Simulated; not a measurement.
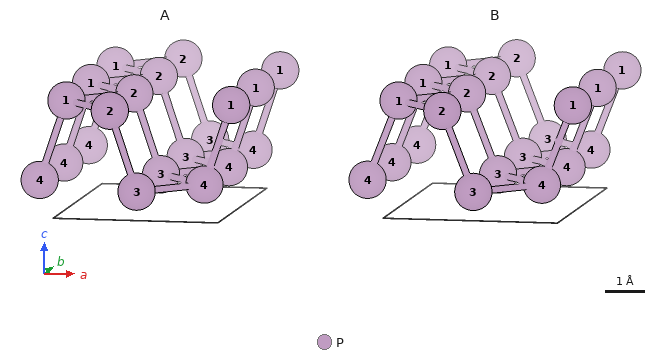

Two geometries of a slab of composition P, drawn at one scale. One is the start of a relaxation, the other its converged end. Style: ball-and-stick. Shown: the 1 × 2 repeat of the cell, outlined in the plane, without the vacuum, slightly off an axis.

Theory: DFT, LDA, plane waves, PAW. Set-up: plane-wave cutoff 420 eV; k-point mesh 6 × 8 × 1; occupations fermi dirac; smearing width 0.02 eV; no spin polarisation; cell and atoms relaxed; force threshold 0.005 eV/Å.

> Which geometry has the lower energy?

Structure A is the relaxed one. The energy falls by 62.2 meV per cell of the calculation in 4 accepted moves (6 points after the start). Largest force component: 0.23 eV/Å at the start, 0.0029 eV/Å at the end. The line search rejected the trial step at point 4 of the run, counted from 0. The SCF was repeated once at an unchanged geometry on a basis and grid sized afresh for the cell, which shifted the energy by 1.0 meV per cell of the calculation at most. The largest moves relative to the cell and the layer's centre, 0.033 Å, are those of P1, P2, P3 and P4. P1 goes within the plane. In the plane the drawn cell goes a 4.627 → 4.373 Å (−5.5 %), b 6.608 → 6.543 Å (−1.0 %). Some distances before and after: P1–P4 2.261 → 2.226 Å, P1–P2 2.225 → 2.203 Å.

Run time: the LDA relaxation behind this (4 atoms in its input) took 13 s on 4 threads of Arm Neoverse V2, with a peak memory of 0.61 GiB. Command: `dft run input.yaml --threads 4 --pin off --max-ram 5529MiB --backend cpu --events-out ev --progress --plain --runs-dir out`. The host was shared with other jobs. The program was a development build.
